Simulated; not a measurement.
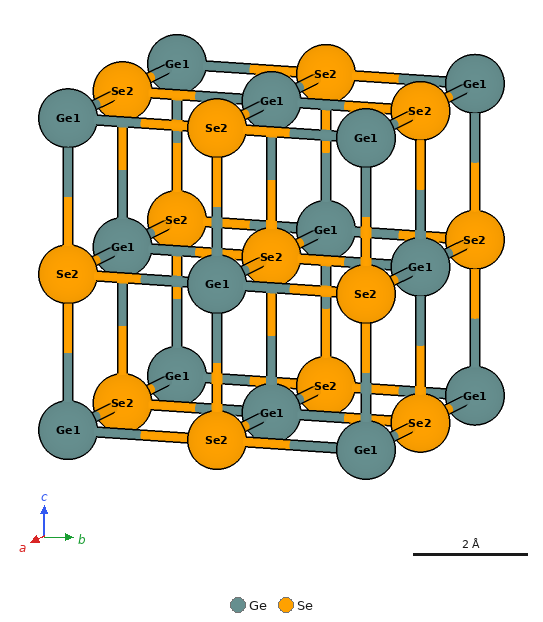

Fig. 1: The structure as given in the input (ball-and-stick view of the cell 4 times as large as that of the calculation, set on its symmetry axes, seen slightly off an axis; atoms are numbered from 1 in the order of the input). An atom can appear more than once, as a periodic image. Near neighbours in the periodic cell (some may lie outside the picture): Ge has 6 Se at 2.81 Å; Se has 6 Ge at 2.81 Å.

**Elastic-constant calculation of GeSe (part 1 of 4)**

- system: GeSe (Fm-3m, 2 atoms in the cell)
- method: DFT HSE06, scalar-relativistic, plane waves, PAW, no spin polarisation (unnamed code)

It belongs to a series of runs on one base structure; here: elastic constants, atoms relaxed. Figures and captions count atoms from 1; the log counts them from 0 in places.

**What the program printed**
```
band count auto-derived: 20 (N_el = 30.0; filled up to band 15; 19 by the electrons, moments and atoms)
Engine: dft, x86_64-unknown-linux-gnu
Pseudopotentials: kind: paw
Pseudopotential: Ge, paw, valence charge 14, recommended cutoff 420 eV (normal), Ge.paw
Pseudopotential: Se, paw, valence charge 16, recommended cutoff 420 eV (normal), Se.paw
Functional definition: HSE06
  parameter a = 0.25
  parameter omega = 0.11/bohr
  exchange = pbe_x - a*pbe_x_sr(omega) + a*exact_x_sr(omega)
  correlation = pbe_c
Crystal: 2 atoms, lattice volume = 44.234 Å³
Basis set: ecut = 420 eV, 893 PW (Γ), exchange–correlation on 54×54×54 points (8 copies of the dense FFT grid, shifted against one another)
Bands: 20, of which v1, the nominal top of the filled ones, is band 15 counted from 1 (14 counted from 0)
Symmetry: 48 space group operations
Space group: Fm-3m (ITA 225), of the structure as read, at distance tolerance 3.5e-5 Å
k-points: 47 of 1000
Non-local potential: Ge, projectors of the file, l = 0: 2, l = 1: 2, l = 2: 3, l = 3: 1
Non-local potential: Se, projectors of the file, l = 0: 2, l = 1: 2, l = 2: 3, l = 3: 1
PAW form: soft (Blöchl's): semilocal exchange-correlation on the pseudo side does not see the compensation charge
PAW frozen core: Ge, regenerated for the run's functional, and the local potential with it (the file was generated under x = pbe(κ = 0.804, μ = 0.2195149727645171), c = pbe(β = 0.06672455060314922))
PAW frozen core: Se, regenerated for the run's functional, and the local potential with it (the file was generated under x = pbe(κ = 0.804, μ = 0.2195149727645171), c = pbe(β = 0.06672455060314922))
PAW one-centre angular grid: Ge, 590 points (default); XC on 64 Gauss nodes
PAW one-centre angular grid: Se, 590 points (default); XC on 64 Gauss nodes
Initial density: superposition of atomic densities (neutral atoms: chi_scale 0, normalization atom), corrected by the library's trained network
Initial wavefunctions: pseudopotential atomic-orbital guess
Functional: x = pbe(κ = 0.804, μ = 0.2195149727645171), c = pbe(β = 0.06672455060314922), warm-up for x = pbe(κ = 0.804, μ = 0.2195149727645171) + 0.25 (exact − pbe) at short range (hse, ω = 0.20786987370883472 Å⁻¹), c = pbe(β = 0.06672455060314922); HSE06 as pw.x's `hse` composes it (authors' and Libxc's form: `xc: wpbeh`)
SCF iter   1: F=—  HF=-9764.488297 eV  |F-HF|=—  |Δ(HF+E_count)|=         —  Δρ=1.60e-3  dr2=1.52e-3  ethr=1.77e-3  ⟨swp⟩=7.9  Hψ=3738  notcnv=0
preconditioner: auto → Kerker (q_TF=auto, 2.557 Å⁻¹)  [metal: Δε(μ)=0.137 eV  Ē_g=11.207 eV  σ=0.150 eV  W_gap=0.22  n_scr=14 (ndim 8)  ℏωp=17.7 eV  f_vac=0.007  D(μ)=0.11/eV (n_scr^D=0)]
SCF iter   2: F=—  HF=-9764.488318 eV  |F-HF|=—  |Δ(HF+E_count)|=   2.14e-5  Δρ=8.50e-4  dr2=4.75e-4  ethr=5.06e-6  ⟨swp⟩=3.3  Hψ=1976  notcnv=0
iter 3 solved again at ethr=4.42e-8 eV; its pass at ethr=1.58e-6 eV (dr2=1.33e-5 eV) is discarded
SCF iter   3: F=—  HF=-9764.488323 eV  |F-HF|=—  |Δ(HF+E_count)|=   4.69e-6  Δρ=2.33e-4  dr2=1.38e-5  ethr=4.42e-8  ⟨swp⟩=3.8  Hψ=4096  notcnv=0
SCF iter   4: F=—  HF=-9764.488308 eV  |F-HF|=—  |Δ(HF+E_count)|=   1.50e-5  Δρ=1.05e-4  dr2=2.14e-6  ethr=4.42e-8  ⟨swp⟩=3.1  Hψ=2373  notcnv=0
SCF iter   5: F=—  HF=-9764.488310 eV  |F-HF|=—  |Δ(HF+E_count)|=   2.36e-6  Δρ=1.79e-5  dr2=1.33e-7  ethr=7.12e-9  ⟨swp⟩=3.0  Hψ=2166  notcnv=0
SCF iter   6: F=—  HF=-9764.488310 eV  |F-HF|=—  |Δ(HF+E_count)|=   1.79e-7  Δρ=9.63e-6  dr2=5.44e-8  ethr=4.44e-10  ⟨swp⟩=4.0  Hψ=2419  notcnv=0
SCF iter   7: F=—  HF=-9764.488310 eV  |F-HF|=—  |Δ(HF+E_count)|=   7.95e-8  Δρ=4.62e-6  dr2=1.06e-8  ethr=1.81e-10  ⟨swp⟩=3.0  Hψ=2406  notcnv=0
SCF iter   8: F=—  HF=-9764.488310 eV  |F-HF|=—  |Δ(HF+E_count)|=   1.09e-8  Δρ=1.10e-6  dr2=5.77e-10  ethr=3.54e-11  ⟨swp⟩=3.0  Hψ=2414  notcnv=0
SCF iter   9: F=—  HF=-9764.488310 eV  |F-HF|=—  |Δ(HF+E_count)|=  2.26e-10  Δρ=2.69e-7  dr2=2.57e-11  ethr=1.92e-12  ⟨swp⟩=3.0  Hψ=2173  notcnv=0
SCF iter  10: F=—  HF=-9764.488310 eV  |F-HF|=—  |Δ(HF+E_count)|=  9.09e-12  Δρ=3.03e-8  dr2=4.06e-13  ethr=1.00e-12  ⟨swp⟩=2.0  Hψ=1676  notcnv=0
SCF iter  11: F=—  HF=-9764.488310 eV  |F-HF|=—  |Δ(HF+E_count)|=  1.82e-12  Δρ=1.41e-8  dr2=7.56e-14  ethr=1.00e-12  ⟨swp⟩=2.0  Hψ=1676  notcnv=0
SCF iter  12: F=-9764.488310 eV  HF=-9764.488310 eV  |F-HF|=1.82e-12  |Δ(HF+E_count)|=  1.82e-12  Δρ=1.19e-8  dr2=3.55e-14  ethr=1.00e-12  ⟨swp⟩=2.0  Hψ=1676  notcnv=0
SCF 1 converged in 12 iterations: F = -9764.488310 eV  dr2 = 3.55e-14
  greatest PAW one-centre occupation: 1.000 electrons in one spin orbital (limit 2), on the Se atom at site 1 (counted from 0), in its partial waves of l = 2
Initial density: handed on by an earlier stage of this run
Initial wavefunctions: those handed on with the density
Functional: x = pbe(κ = 0.804, μ = 0.2195149727645171) + 0.25 (exact − pbe) at short range (hse, ω = 0.20786987370883472 Å⁻¹), c = pbe(β = 0.06672455060314922); HSE06 as pw.x's `hse` composes it (authors' and Libxc's form: `xc: wpbeh`)
Exchange kernel: α = 0.2500, screened, ω = 0.2079 Å⁻¹, Wigner–Seitz truncation, v(0) = 1046.9322 eV·Å³, q-mesh 10×10×10, nearest image of the exchange supercell L = 39.70 Å, pair-density grid 24×24×24, without the augmentation charges, whose exchange is taken in its separable form by FFT convolution over the k-point mesh, smooth part of the exact exchange by density-matrix convolution
Frozen-core exchange: fock
iter 1 solved again at ethr=5.30e-5 eV; its pass at ethr=1.00e-1 eV (dr2=1.59e-2 eV) is discarded
SCF iter   1: F=—  HF=-9766.659139 eV  |F-HF|=—  |Δ(HF+E_count)|=         —  Δρ=8.65e-3  dr2=2.14e-2  ethr=5.30e-5  ⟨swp⟩=4.0  Hψ=5095  notcnv=0
preconditioner: auto → Kerker (q_TF=auto, 2.557 Å⁻¹)  [metal: Δε(μ)=0.122 eV  Ē_g=12.555 eV  σ=0.150 eV  W_gap=0.20  n_scr=14 (ndim 8)  ℏωp=17.7 eV  f_vac=0.007  D(μ)=0.05/eV (n_scr^D=0)]
SCF iter   2: F=—  HF=-9766.642655 eV  |F-HF|=—  |Δ(HF+E_count)|=   1.65e-2  Δρ=3.64e-3  dr2=7.09e-3  ethr=5.30e-5  ⟨swp⟩=3.0  Hψ=2323  notcnv=0
SCF iter   3: F=—  HF=-9766.641356 eV  |F-HF|=—  |Δ(HF+E_count)|=   1.30e-3  Δρ=1.91e-3  dr2=2.61e-3  ethr=1.71e-5  ⟨swp⟩=2.0  Hψ=1670  notcnv=0
SCF iter   4: F=—  HF=-9766.648664 eV  |F-HF|=—  |Δ(HF+E_count)|=   7.31e-3  Δρ=9.08e-4  dr2=6.50e-4  ethr=5.21e-6  ⟨swp⟩=3.0  Hψ=2382  notcnv=0
SCF iter   5: F=—  HF=-9766.648395 eV  |F-HF|=—  |Δ(HF+E_count)|=   2.70e-4  Δρ=2.37e-4  dr2=3.02e-5  ethr=1.99e-6  ⟨swp⟩=3.0  Hψ=1825  notcnv=0
SCF iter   6: F=-9766.648456 eV  HF=-9766.648457 eV  |F-HF|=1.06e-6  |Δ(HF+E_count)|=   6.22e-5  Δρ=6.75e-5  dr2=2.98e-6  ethr=7.70e-8  ⟨swp⟩=4.0  Hψ=2397  notcnv=0
SCF 2 stopped early in 6 iterations: F = -9766.648456 eV  dr2 = 2.98e-6
[... from here on the iterations of each SCF are left out, up to the last one ...]
  Residual-converged pass: ⟨swp⟩=3.9  Hψ=2430  notcnv=0  max |occ|·‖R‖ = 6.6e-6 eV (tolerance 6.7e-6 eV)  dr2=2.98e-6  dr2_onsite=7.19e-7  max |Δocc| = 3.9e-8
hybrid outer 1: dexx = +8.411e-3 eV, tail = 7.07e-5 eV
Exchange kernel: α = 0.2500, screened, ω = 0.2079 Å⁻¹, Wigner–Seitz truncation, v(0) = 1046.9322 eV·Å³, q-mesh 10×10×10, nearest image of the exchange supercell L = 39.70 Å, pair-density grid 24×24×24, without the augmentation charges, whose exchange is taken in its separable form by FFT convolution over the k-point mesh, smooth part of the exact exchange by density-matrix convolution
Frozen-core exchange: fock
preconditioner: auto → Kerker (q_TF=auto, 2.557 Å⁻¹)  [metal: Δε(μ)=0.150 eV  Ē_g=12.538 eV  σ=0.150 eV  W_gap=0.24  n_scr=14 (ndim 8)  ℏωp=17.7 eV  f_vac=0.007  D(μ)=0.05/eV (n_scr^D=0)]
SCF 3 stopped early in 8 iterations: F = -9766.648470 eV  dr2 = 1.73e-10
  Residual-converged pass: ⟨swp⟩=2.9  Hψ=1854  notcnv=0  max |occ|·‖R‖ = 4.0e-7 eV (tolerance 4.0e-7 eV)  dr2=1.73e-10  dr2_onsite=2.80e-11  max |Δocc| = 9.4e-12
hybrid outer 2: dexx = +4.977e-7 eV, tail = 2.35e-8 eV, Δε = 4.81e-3 eV (about 1.48e-4 eV left of the loop's levels), ΔF = 2.10e-29 eV/Å (tail 9.35e-30)
Exchange kernel: α = 0.2500, screened, ω = 0.2079 Å⁻¹, Wigner–Seitz truncation, v(0) = 1046.9322 eV·Å³, q-mesh 10×10×10, nearest image of the exchange supercell L = 39.70 Å, pair-density grid 24×24×24, without the augmentation charges, whose exchange is taken in its separable form by FFT convolution over the k-point mesh, smooth part of the exact exchange by density-matrix convolution
Frozen-core exchange: fock
SCF 4 stopped early in 6 iterations: F = -9766.648470 eV  dr2 = 7.57e-13
  Residual-converged pass: ⟨swp⟩=4.0  Hψ=2516  notcnv=0  max |occ|·‖R‖ = 9.6e-9 eV (tolerance 1.0e-8 eV)  dr2=7.55e-13  dr2_onsite=1.31e-13  max |Δocc| = 5.6e-14
hybrid outer 3: dexx = +2.749e-10 eV, tail = 7.00e-12 eV, Δε = 5.05e-5 eV (about 1.70e-6 eV left of the loop's levels), ΔF = 2.73e-29 eV/Å (tail 1.11e-29)
Exchange kernel: α = 0.2500, screened, ω = 0.2079 Å⁻¹, Wigner–Seitz truncation, v(0) = 1046.9322 eV·Å³, q-mesh 10×10×10, nearest image of the exchange supercell L = 39.70 Å, pair-density grid 24×24×24, without the augmentation charges, whose exchange is taken in its separable form by FFT convolution over the k-point mesh, smooth part of the exact exchange by density-matrix convolution
Frozen-core exchange: fock
SCF 5 converged in 2 iterations: F = -9766.648470 eV  dr2 = 6.49e-14
  Residual-converged pass: ⟨swp⟩=4.0  Hψ=2423  notcnv=0  max |occ|·‖R‖ = 9.9e-9 eV (tolerance 1.0e-8 eV)  dr2=6.69e-14  dr2_onsite=1.13e-14  max |Δocc| = 7.0e-14
hybrid outer 4: dexx = +1.137e-13 eV, tail = 1.72e-13 eV, Δε = 1.03e-6 eV (about 1.40e-7 eV left of the loop's levels), ΔF = 7.81e-29 eV/Å (tail inf)
Crystal: 2 atoms, lattice volume = 44.057 Å³
Basis set: ecut = 420 eV, 869 PW (Γ), exchange–correlation on 54×54×54 points (8 copies of the dense FFT grid, shifted against one another)
Symmetry: 16 space group operations
k-points: 102 of 1000
Initial wavefunctions: pseudopotential atomic-orbital guess (no wavefunctions were taken with the density)
preconditioner: auto → Kerker (q_TF=auto, 2.559 Å⁻¹)  [metal: Δε(μ)=0.182 eV  Ē_g=20.421 eV  σ=0.150 eV  W_gap=0.29  n_scr=14 (ndim 8)  ℏωp=25.0 eV  f_vac=0.008  D(μ)=0.13/eV (n_scr^D=0)]
SCF 6 converged in 13 iterations: F = -9764.486195 eV  dr2 = 7.58e-14
Exchange kernel: α = 0.2500, screened, ω = 0.2079 Å⁻¹, Wigner–Seitz truncation, v(0) = 1046.9322 eV·Å³, q-mesh 10×10×10, nearest image of the exchange supercell L = 39.62 Å, pair-density grid 24×24×24, without the augmentation charges, whose exchange is taken in its separable form by FFT convolution over the k-point mesh, smooth part of the exact exchange by density-matrix convolution
Frozen-core exchange: fock
preconditioner: auto → Kerker (q_TF=auto, 2.559 Å⁻¹)  [metal: Δε(μ)=0.106 eV  Ē_g=12.580 eV  σ=0.150 eV  W_gap=0.17  n_scr=14 (ndim 8)  ℏωp=17.7 eV  f_vac=0.008  D(μ)=0.05/eV (n_scr^D=0)]
SCF 7 stopped early in 6 iterations: F = -9766.647970 eV  dr2 = 3.03e-6
  Residual-converged pass: ⟨swp⟩=3.9  Hψ=5291  notcnv=0  max |occ|·‖R‖ = 6.6e-6 eV (tolerance 6.7e-6 eV)  dr2=3.03e-6  dr2_onsite=6.32e-7  max |Δocc| = 4.0e-8
hybrid outer 1: dexx = +8.384e-3 eV, tail = 7.06e-5 eV
Exchange kernel: α = 0.2500, screened, ω = 0.2079 Å⁻¹, Wigner–Seitz truncation, v(0) = 1046.9322 eV·Å³, q-mesh 10×10×10, nearest image of the exchange supercell L = 39.62 Å, pair-density grid 24×24×24, without the augmentation charges, whose exchange is taken in its separable form by FFT convolution over the k-point mesh, smooth part of the exact exchange by density-matrix convolution
Frozen-core exchange: fock
preconditioner: auto → Kerker (q_TF=auto, 2.559 Å⁻¹)  [metal: Δε(μ)=0.132 eV  Ē_g=12.562 eV  σ=0.150 eV  W_gap=0.21  n_scr=14 (ndim 8)  ℏωp=17.7 eV  f_vac=0.008  D(μ)=0.05/eV (n_scr^D=0)]
SCF 8 stopped early in 8 iterations: F = -9766.647984 eV  dr2 = 7.07e-11
  Residual-converged pass: ⟨swp⟩=2.5  Hψ=3610  notcnv=0  max |occ|·‖R‖ = 3.9e-7 eV (tolerance 3.9e-7 eV)  dr2=7.07e-11  dr2_onsite=1.85e-11  max |Δocc| = 4.8e-12
hybrid outer 2: dexx = +4.728e-7 eV, tail = 2.33e-8 eV, Δε = 4.60e-3 eV (about 1.42e-4 eV left of the loop's levels), ΔF = 9.47e-30 eV/Å (tail 4.21e-30)
Exchange kernel: α = 0.2500, screened, ω = 0.2079 Å⁻¹, Wigner–Seitz truncation, v(0) = 1046.9322 eV·Å³, q-mesh 10×10×10, nearest image of the exchange supercell L = 39.62 Å, pair-density grid 24×24×24, without the augmentation charges, whose exchange is taken in its separable form by FFT convolution over the k-point mesh, smooth part of the exact exchange by density-matrix convolution
Frozen-core exchange: fock
preconditioner: auto → Kerker (q_TF=auto, 2.559 Å⁻¹)  [metal: Δε(μ)=0.132 eV  Ē_g=12.563 eV  σ=0.150 eV  W_gap=0.21  n_scr=14 (ndim 8)  ℏωp=17.7 eV  f_vac=0.008  D(μ)=0.05/eV (n_scr^D=0)]
SCF 9 stopped early in 5 iterations: F = -9766.647985 eV  dr2 = 4.74e-13
  Residual-converged pass: ⟨swp⟩=4.0  Hψ=5613  notcnv=0  max |occ|·‖R‖ = 9.9e-9 eV (tolerance 1.0e-8 eV)  dr2=4.43e-13  dr2_onsite=9.14e-14  max |Δocc| = 1.7e-13
hybrid outer 3: dexx = +2.868e-10 eV, tail = 6.58e-12 eV, Δε = 5.24e-5 eV (about 1.71e-6 eV left of the loop's levels), ΔF = 6.31e-30 eV/Å (tail 2.63e-30)
Exchange kernel: α = 0.2500, screened, ω = 0.2079 Å⁻¹, Wigner–Seitz truncation, v(0) = 1046.9322 eV·Å³, q-mesh 10×10×10, nearest image of the exchange supercell L = 39.62 Å, pair-density grid 24×24×24, without the augmentation charges, whose exchange is taken in its separable form by FFT convolution over the k-point mesh, smooth part of the exact exchange by density-matrix convolution
Frozen-core exchange: fock
SCF 10 converged in 2 iterations: F = -9766.647985 eV  dr2 = 2.57e-14
  Residual-converged pass: ⟨swp⟩=4.0  Hψ=5329  notcnv=0  max |occ|·‖R‖ = 9.7e-9 eV (tolerance 1.0e-8 eV)  dr2=2.81e-14  dr2_onsite=1.37e-14  max |Δocc| = 8.8e-14
hybrid outer 4: dexx = +1.421e-13 eV, tail = 1.03e-13 eV, Δε = 1.40e-6 eV (about 1.18e-6 eV left of the loop's levels), ΔF = 1.42e-29 eV/Å (tail inf)
```

Cost: a run of the HSE06 elastic-constant calculation behind this (2 atoms in its input) needed 20 min on 4 threads of Arm Neoverse V1, with a peak memory of 6.9 GiB. Launch command: `dft run input.yaml --threads 4 --pin off --max-ram 12288MiB --backend cpu --events-out ev --progress --plain --runs-dir out`. The host was shared, and the unnamed code was a development build.
